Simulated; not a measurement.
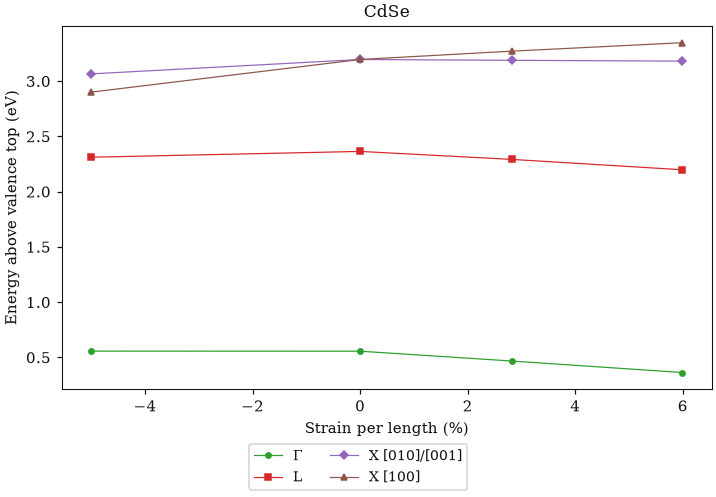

Lowest conduction level at each named k point, counted from the valence-band top at Γ.

System: zincblende CdSe, space group F-43m (No. 216), 2 atoms in the primitive cell, relaxed with r2SCAN; unstrained, cubic a = 6.136 Å. The cell is strained along x with the other two lengths held; symmetry fixes the atoms. Points keep the names of the unstrained cell; those that the strain makes unlike carry their directions on the cubic axes x, y, z. PBE, built-in PAW set, no spin polarisation, no spin-orbit coupling, 8×8×8 k mesh, 420 eV cutoff, Fermi-Dirac smearing of 0.02 eV.

### How does the strain split the X points of the conduction band?

Unstrained, the X points are equivalent. At +5.99 % the lowest conduction level is 3.18 eV at X [010]/[001] and 3.35 eV at X [100] above the valence top, a splitting of 0.17 eV, or 28 meV for each 1 % of strain on average.

### Which of these conduction levels is lowest, and does that change?

The lowest is the one at Γ, over the whole range, so among these points the gap stays direct.

The values:
```csv
strain,Γ (eV),L (eV),X [010]/[001] (eV),X [100] (eV)
−5 %,0.56,2.31,3.07,2.90
0 %,0.56,2.36,3.20,3.20
+2.83 %,0.47,2.29,3.19,3.27
+5.99 %,0.36,2.20,3.18,3.35
```

The strain splits the threefold valence top at Γ, and levels count from its highest part. Spin-orbit coupling is left out, which matters for Se. LDA, GGA and most meta-GGA functionals understate gaps. The usual form of CdSe is wurtzite, though both occur.

Timing: 4 timed runs behind this (PBE single point; inputs of 2 atoms) took 1.4 to 7 s of wall time each, on 2 to 4 threads of Intel Xeon at 2.7 GHz (where recorded). Launch command of the longest: `dft run input.yaml --threads 2 --pin off --max-ram 2211MiB --backend cpu --events-out ev --progress --plain --runs-dir out`. Some hosts were shared, and the program was a development build.
